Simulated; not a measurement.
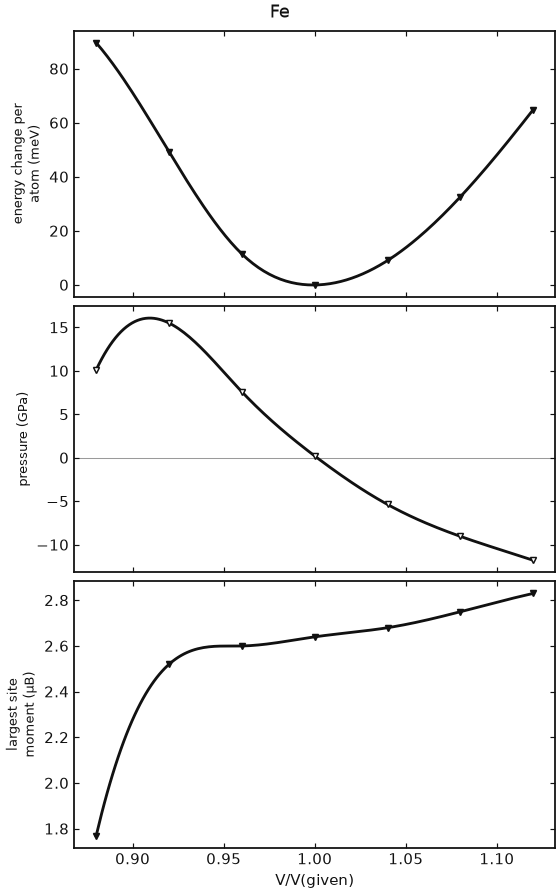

The picture above shows the energy change per atom, pressure and largest site moment against V/V(given) for Fe, space group P6_3/mmc (No. 194).

Cell as given: a = 2.545 Å, b = 2.545 Å, c = 4.429 Å, α = 90.00°, β = 90.00°, γ = 120.00°; 2 atoms.

Computed with an electronic-structure code: plane-wave DFT, scalar-relativistic PAW made under PBE with cores redone for the functional, no dispersion; the given relaxed cell is scaled uniformly, energy at zero smearing counts from the unscaled cell, pressure at the given Fermi-Dirac smearing is positive in compression. Level: RPBE, spin-polarised. The state reached is ferromagnetic.

wave cutoff 420 eV; smearing width 0.05 eV; k mesh 16×16×8.

V(given) is 12.42 Å³/atom.

> Where is the energy change per atom lowest, and are there other minima?

The lowest computed point is at V/V(given) 1.00 (0.00 meV), and no other minimum shows.

> Read off the course of the pressure.

It goes from 10.13 GPa at V/V(given) 0.88 to −11.78 GPa at 1.12, not monotonically, with a high of 15.51 GPa at 0.92, and changes sign near 1.00.

Limits of the calculation: search for a lower magnetic state is off.

Cost: 7 timed runs behind this (RPBE equation of state; inputs of 2 atoms) took 6.3 to 12 s of wall time each (median 7.6 s), on 2 threads (processor not recorded). The program was a development build.
